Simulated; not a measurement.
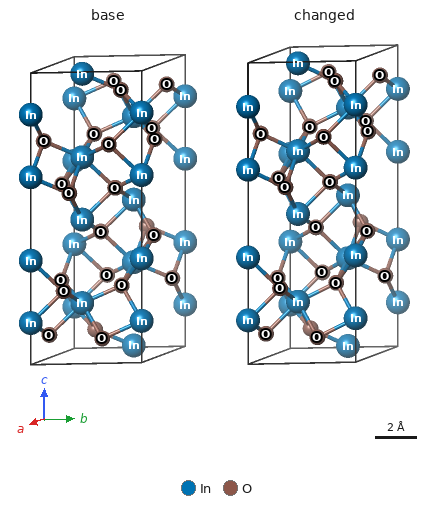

Left: solid In2O3 (built on the corundum type) at its r2SCAN-relaxed geometry. Right: the same structure after one change, at the same scale. A ball-and-stick model of the conventional cell (3 times the calculation's cell), seen slightly off an axis. Lengths and directions refer to the drawn axes.

Computed with DFT, r2SCAN, plane waves, PAW. Settings: plane-wave cutoff 500 eV; k-point mesh 6 × 6 × 6; occupations fixed; no spin polarisation.

### Which change leads from the left to the right?

The cell is strained by +3.3 % along c and −3.0 % across it (volume −2.8 %). The atoms and the free axis were relaxed with r2SCAN under that strain, and this is a single point on that geometry.

### And its effect?

Energy change: +24.4 meV per atom. Pressure: 0.0 GPa before, 6.9 GPa after. The principal stresses (compression positive) are 0.0 GPa along c and 10.4 GPa across it. The forces stay under 0.01 eV/Å. Near-neighbour distances before and after: In–O 2.130 → 2.103 Å, In–O 2.258 → 2.235 Å. The space group stays R-3c (No. 167).

Timing: of two timed runs behind this (r2SCAN single point; inputs of 10 atoms), the shorter took 11 s of wall time and the longer 13 s, on 2 threads of AMD EPYC 7R13 (Zen 3). The hosts were shared with other jobs. The program was a development build.
